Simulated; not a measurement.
## MgF₂: single-point calculation (part 2 of 2)

Continued. System: MgF₂ (P4₂/mnm, 6 atoms in the cell). Method: DFT, r2SCAN, paw_fr, spin-orbit coupling; cutoff 500 eV, 7×7×10 k-mesh, Fermi–Dirac smearing of 0.1 eV.

Geometry of the input (Å; fractional positions):
```
3.9140  0.0000  0.0000
0.0000  3.9140  0.0000
0.0000  0.0000  2.6338
Mg 0.0000  0.0000  0.0000
Mg 0.5000  0.5000  0.5000
F  0.3000  0.3000  0.0000
F  0.7000  0.7000  0.0000
F  0.8000  0.2000  0.5000
F  0.2000  0.8000  0.5000
```

The program's output, continued
```
  k-point 1: bands = ["-63.5976", "-63.5976", "-63.5840", "-63.5840", "-29.0979", "-29.0979", "-28.9451", "-28.9451", "-28.8586", "-28.8586", "-28.7128", "-28.7128", "-28.6661", "-28.6661", "-28.6437", "-28.6437", "-16.2679", "-16.2679", "-13.9767", "-13.9767", "-13.9357", "-13.9357", "-13.9260", "-13.9260", "1.8862", "1.8862", "2.8507", "2.8507", "4.6410", "4.6410", "4.6765", "4.6765", "4.7306", "4.7306", "4.8933", "4.8933", "5.8034", "5.8034", "5.8046", "5.8046", "6.8782", "6.8782", "7.5861", "7.5861", "7.6317", "7.6317", "7.8702", "7.8702", "20.4691", "20.4691", "25.0977", "25.0977", "25.2506", "25.2506", "25.2604", "25.2604", "27.9702", "27.9702", "30.0638", "30.0638", "32.9028", "32.9028", "33.8133", "33.8133"]
  k-point 2: bands = ["-63.5917", "-63.5917", "-63.5801", "-63.5801", "-29.0884", "-29.0884", "-28.9740", "-28.9740", "-28.8319", "-28.8319", "-28.7730", "-28.7730", "-28.6980", "-28.6980", "-28.6641", "-28.6641", "-15.9592", "-15.9592", "-13.9784", "-13.9784", "-13.9362", "-13.9362", "-13.9282", "-13.9282", "2.1962", "2.1962", "3.2164", "3.2164", "4.3035", "4.3035", "4.6363", "4.6363", "4.6597", "4.6597", "4.7889", "4.7889", "5.6291", "5.6291", "5.6348", "5.6348", "6.1256", "6.1256", "7.3618", "7.3618", "7.4066", "7.4066", "7.5166", "7.5166", "21.4164", "21.4164", "25.8836", "25.8836", "26.0281", "26.0281", "26.0365", "26.0365", "27.8558", "27.8558", "30.6604", "30.6604", "30.8405", "30.8405", "33.6652", "33.6652"]
  k-point 59: bands = ["-63.5731", "-63.5731", "-63.5731", "-63.5731", "-29.1303", "-29.1303", "-29.1069", "-29.1069", "-28.8539", "-28.8539", "-28.8225", "-28.8225", "-28.6965", "-28.6965", "-28.6892", "-28.6892", "-14.3632", "-14.3632", "-14.3341", "-14.3341", "-14.1342", "-14.1342", "-14.1019", "-14.1019", "2.0781", "2.0781", "2.1836", "2.1836", "2.4769", "2.4769", "2.5533", "2.5533", "5.6329", "5.6329", "5.8034", "5.8034", "6.1336", "6.1336", "6.2410", "6.2410", "6.6717", "6.6717", "6.7156", "6.7156", "7.2850", "7.2850", "7.2889", "7.2889", "25.1038", "25.1038", "25.2467", "25.2467", "28.0674", "28.0674", "28.3751", "28.3751", "28.5602", "28.5602", "28.7602", "28.7602", "30.0030", "30.0030", "31.0758", "31.0758"]
--- Löwdin populations: 6 sites ---
  site symbol       q [e]
     0     Mg      8.3160
     1     Mg      8.3160
     2      F      7.8007
     3      F      7.8007
     4      F      7.8007
     5      F      7.8007
  spilling = 0.003442 (of n_electrons = 48.000000)
```

File populations.tsv
```
# site	symbol	l	j	q
# orbitals = lowdin
# n_electrons = 48.000000
# spilling = 0.003442
0	Mg	0_2S	0.5	1.993114
0	Mg	0_3S	0.5	0.323672
0	Mg	1_2P	0.5	1.999744
0	Mg	1_2P	1.5	3.999476
1	Mg	0_2S	0.5	1.993114
1	Mg	0_3S	0.5	0.323672
1	Mg	1_2P	0.5	1.999744
1	Mg	1_2P	1.5	3.999476
2	F	0_2S	0.5	1.898102
2	F	1_2P	0.5	1.967622
2	F	1_2P	1.5	3.934967
3	F	0_2S	0.5	1.898102
3	F	1_2P	0.5	1.967622
3	F	1_2P	1.5	3.934967
4	F	0_2S	0.5	1.898102
4	F	1_2P	0.5	1.967622
4	F	1_2P	1.5	3.934967
5	F	0_2S	0.5	1.898102
5	F	1_2P	0.5	1.967622
5	F	1_2P	1.5	3.934967
```

File rho_z.tsv
```
# z_ang	rho[e/angstrom^3]	m_x[e/angstrom^3]	m_y[e/angstrom^3]	m_z[e/angstrom^3]	m_norm[e/angstrom^3]
# format = dft-planar-average/11
# lattice	3.913968965	0.000000000	0.000000000
# lattice	0.000000000	3.913968965	0.000000000
# lattice	0.000000000	0.000000000	2.633839582
# sites	6
# site	12	0.000000000	0.000000000	0.000000000
# site	12	1.956984483	1.956984483	1.316919791
# site	9	1.174343080	1.174343080	0.000000000
# site	9	2.739625885	2.739625885	0.000000000
# site	9	3.131327563	0.782641403	1.316919791
# site	9	0.782641403	3.131327563	1.316919791
0.000000	2.063383e0	0.000000e0	0.000000e0	0.000000e0	0.000000e0
0.131692	1.863913e0	0.000000e0	0.000000e0	0.000000e0	0.000000e0
0.263384	1.384450e0	0.000000e0	0.000000e0	0.000000e0	0.000000e0
0.395076	8.824062e-1	0.000000e0	0.000000e0	0.000000e0	0.000000e0
0.526768	5.579691e-1	0.000000e0	0.000000e0	0.000000e0	0.000000e0
0.658460	4.555841e-1	0.000000e0	0.000000e0	0.000000e0	0.000000e0
0.790152	5.579691e-1	0.000000e0	0.000000e0	0.000000e0	0.000000e0
0.921844	8.824062e-1	0.000000e0	0.000000e0	0.000000e0	0.000000e0
1.053536	1.384450e0	0.000000e0	0.000000e0	0.000000e0	0.000000e0
1.185228	1.863913e0	0.000000e0	0.000000e0	0.000000e0	0.000000e0
1.316920	2.063383e0	0.000000e0	0.000000e0	0.000000e0	0.000000e0
1.448612	1.863913e0	0.000000e0	0.000000e0	0.000000e0	0.000000e0
1.580304	1.384450e0	0.000000e0	0.000000e0	0.000000e0	0.000000e0
1.711996	8.824062e-1	0.000000e0	0.000000e0	0.000000e0	0.000000e0
1.843688	5.579691e-1	0.000000e0	0.000000e0	0.000000e0	0.000000e0
1.975380	4.555841e-1	0.000000e0	0.000000e0	0.000000e0	0.000000e0
2.107072	5.579691e-1	0.000000e0	0.000000e0	0.000000e0	0.000000e0
2.238764	8.824062e-1	0.000000e0	0.000000e0	0.000000e0	0.000000e0
2.370456	1.384450e0	0.000000e0	0.000000e0	0.000000e0	0.000000e0
2.502148	1.863913e0	0.000000e0	0.000000e0	0.000000e0	0.000000e0
```

File v_z.tsv
```
# z_ang	v_es[eV]	v_tot[eV]	b_x[eV]	b_y[eV]	b_z[eV]
# format = dft-planar-average/11
# xc	r2scan
# density_cutoff_ev	2000
# datasets	Mg=:simpson_from_first_knot:soft:shift=0	F=:simpson_from_first_knot:soft:shift=0
# lattice	3.913968965	0.000000000	0.000000000
# lattice	0.000000000	3.913968965	0.000000000
# lattice	0.000000000	0.000000000	2.633839582
# sites	6
# site	12	0.000000000	0.000000000	0.000000000
# site	12	1.956984483	1.956984483	1.316919791
# site	9	1.174343080	1.174343080	0.000000000
# site	9	2.739625885	2.739625885	0.000000000
# site	9	3.131327563	0.782641403	1.316919791
# site	9	0.782641403	3.131327563	1.316919791
0.000000	-6.095103e-2	-1.348106e1	0.000000e0	0.000000e0	0.000000e0
0.131692	5.410520e-1	-1.277607e1	0.000000e0	0.000000e0	0.000000e0
0.263384	2.337536e0	-1.047025e1	0.000000e0	0.000000e0	0.000000e0
0.395076	4.871884e0	-7.192521e0	0.000000e0	0.000000e0	0.000000e0
0.526768	7.573406e0	-3.936109e0	0.000000e0	0.000000e0	0.000000e0
0.658460	8.980082e0	-2.311569e0	0.000000e0	0.000000e0	0.000000e0
0.790152	7.573406e0	-3.936109e0	0.000000e0	0.000000e0	0.000000e0
0.921844	4.871884e0	-7.192521e0	0.000000e0	0.000000e0	0.000000e0
1.053536	2.337536e0	-1.047025e1	0.000000e0	0.000000e0	0.000000e0
1.185228	5.410520e-1	-1.277607e1	0.000000e0	0.000000e0	0.000000e0
1.316920	-6.095103e-2	-1.348106e1	0.000000e0	0.000000e0	0.000000e0
1.448612	5.410520e-1	-1.277607e1	0.000000e0	0.000000e0	0.000000e0
1.580304	2.337536e0	-1.047025e1	0.000000e0	0.000000e0	0.000000e0
1.711996	4.871884e0	-7.192521e0	0.000000e0	0.000000e0	0.000000e0
1.843688	7.573406e0	-3.936109e0	0.000000e0	0.000000e0	0.000000e0
1.975380	8.980082e0	-2.311569e0	0.000000e0	0.000000e0	0.000000e0
2.107072	7.573406e0	-3.936109e0	0.000000e0	0.000000e0	0.000000e0
2.238764	4.871884e0	-7.192521e0	0.000000e0	0.000000e0	0.000000e0
2.370456	2.337536e0	-1.047025e1	0.000000e0	0.000000e0	0.000000e0
2.502148	5.410520e-1	-1.277607e1	0.000000e0	0.000000e0	0.000000e0
```

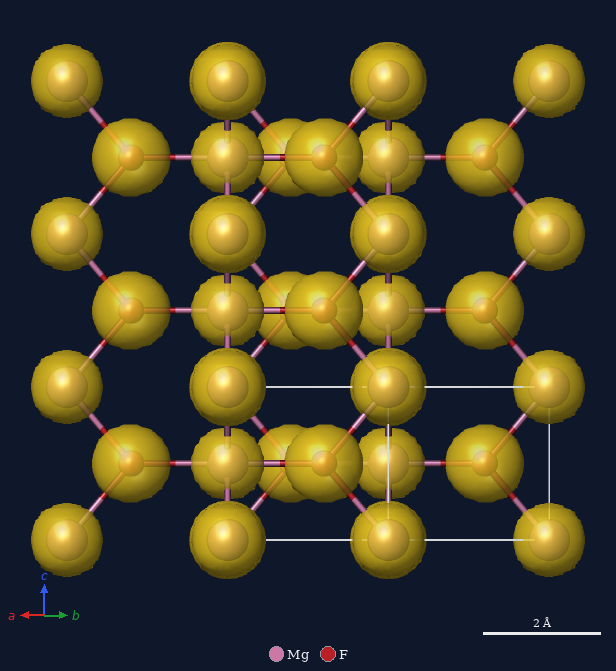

Isosurface of the valence electron density at 1.5 e/Å³ (yellow), seen along [110]. Sticks mark near contacts. The outline is the cell set on symmetry axes. At this value the density breaks into separate islands; it holds about 75 % of the electrons treated as valence (semicore included). It is pinched off along the Mg–F (1.66 Å) and Mg–F (1.72 Å) contacts. On the grid the lowest density along these lines, outside the cores, is 0.73 e/Å³ (Mg–F, 1.66 Å) and 0.6 e/Å³ (Mg–F, 1.72 Å). The plotted fields are those of the smooth pseudo-waves, so they aren't physical inside the PAW spheres.

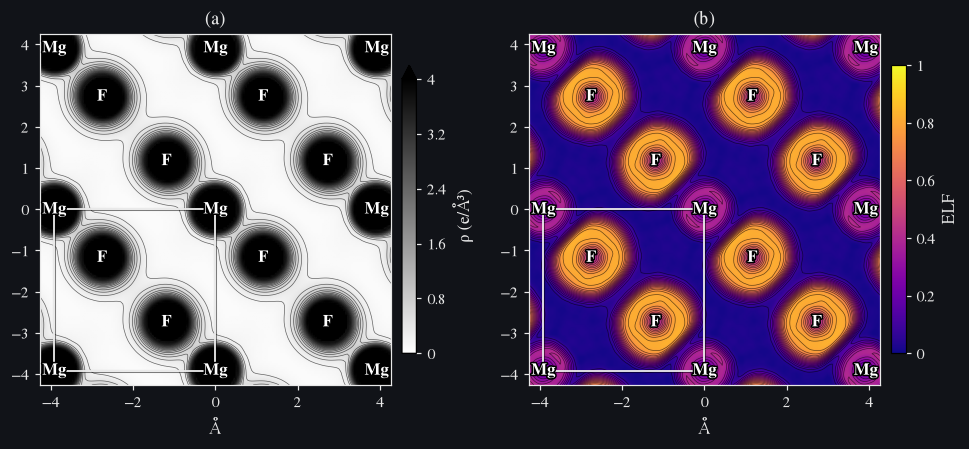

(a) valence pseudo-density; (b) ELF on the (001) plane of the conventional cell. The section cuts through Mg and F sites. Mg–F (1.66 Å): ρ is about 0.81 e/Å³ halfway; the ELF is about 0.30 at the midpoint. Away from the nuclei the density in this plane falls to 0.06 e/Å³ at its lowest.

Timing: the run behind this (6 atoms in its input) needed 69 s on 2 threads of Arm Neoverse V1, with a peak memory of 0.64 GiB. Launch command: `dft run input.yaml --threads 2 --pin off --max-ram 5120MiB --backend cpu --events-out ev --progress --plain --runs-dir out`. The host was shared, and the program was a development build.
